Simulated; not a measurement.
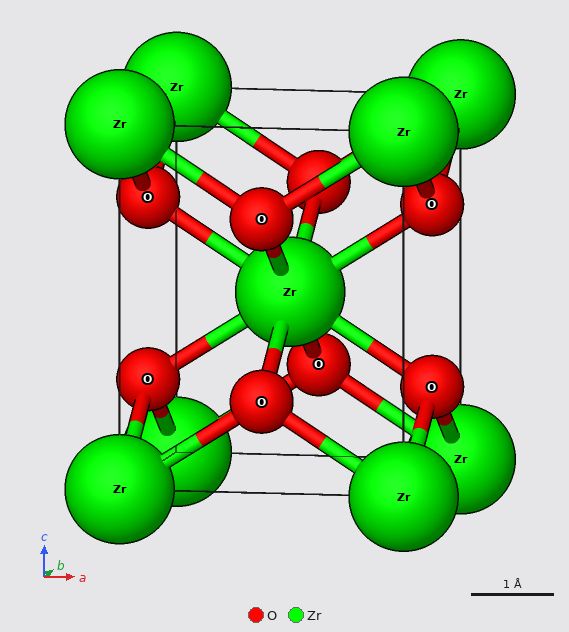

We look at a ball-and-stick model of the crystal slightly off an axis. The conventional unit cell is drawn as a box. Cell: a = 3.54 Å, b = 3.54 Å, c = 4.49 Å, α = 90.00°, β = 90.00°, γ = 90.00°.

The structure is a generated cell, made by putting these elements into a known structure type (the compound may or may not exist in this form); no relaxation was done. The program was used for an electronic-structure calculation on it.

What is this?

Answer. This is ZrO₂. Space group I4/mmm (No. 139), lattice body-centred tetragonal. The cell has 6 atoms, namely 2 Zr, 4 O. O is linked to four Zr in a tetrahedral arrangement at about 2.1 Å. The coordination shell of Zr holds eight O in a cubic arrangement at about 2.1 Å. Some metal-metal contacts may not be counted. The bonds build a three-dimensional framework.

The numbers come from DFT, PAW plane waves, PBE, using wavefunction cutoff 420 eV, k-points about 0.25 Å⁻¹ apart, Fermi-Dirac smearing of 0.035 eV, no spin polarisation.

What is the band gap, if any?

Answer. A semiconductor at this level, with a gap of 2.01 eV on the k-mesh.

Predict the Bader charges.

Answer. Zr +2.60 e; O -1.30 e.

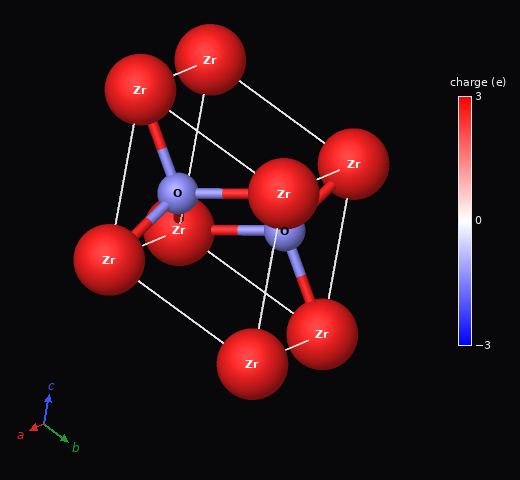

The atoms coloured by those charges. The run's cell of 3 atoms is drawn, so axes and origin can differ from the first picture.

Are forces and stress small enough to call this relaxed?

Answer. No. All forces vanish to within 0.01 eV/Å. The pressure is 60.7 GPa, so the cell would expand. The stress isn't hydrostatic: its largest component is 99.6 GPa in size.

Timing: the run behind this (3 atoms in its input) needed 17 s (wall time) on one thread (processor not recorded). The program was a development build.
